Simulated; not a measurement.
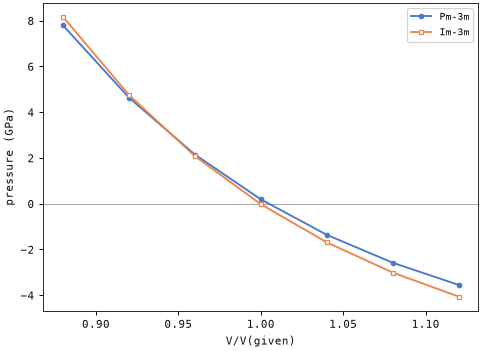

How it was computed, with an electronic-structure code: plane-wave DFT, scalar-relativistic PAW made under PBE with cores redone for the functional, no dispersion; the given relaxed cell is scaled uniformly, energy at zero smearing counts from the unscaled cell, pressure at the given Fermi-Dirac smearing is positive in compression. Level: PBEsol, no spin polarisation.

wave cutoff 420 eV; smearing width 0.1 eV.

Caption: Pressure against V/V(given), with one curve for each structure, for Pb.

Settings that differ: Pm-3m: k mesh 11×11×11; Im-3m: k mesh 13×13×13; V(given) differs: Pm-3m 32.18 Å³/atom, Im-3m 29.92 Å³/atom.

The fitted equilibrium volumes, smallest first, are Im-3m 29.88, Pm-3m 32.27 Å³/atom. The fitted bulk moduli, smallest first, are Pm-3m 42.9, Im-3m 47.0 GPa. For Pm-3m, the pressure falls from 7.80 GPa at V/V(given) 0.88 to −3.55 GPa at 1.12, and changes sign near 1.00. For Im-3m, the pressure falls from 8.17 GPa at V/V(given) 0.88 to −4.06 GPa at 1.12, and changes sign near 1.00.

Timing: 14 timed runs behind this (PBEsol equation of state) needed 0.66 to 1.6 s of wall time each (median 1 s), on 2 threads of Arm Neoverse V2 or Intel Xeon Platinum 8375C (Ice Lake). The hosts were shared with other jobs. The program was a development build.
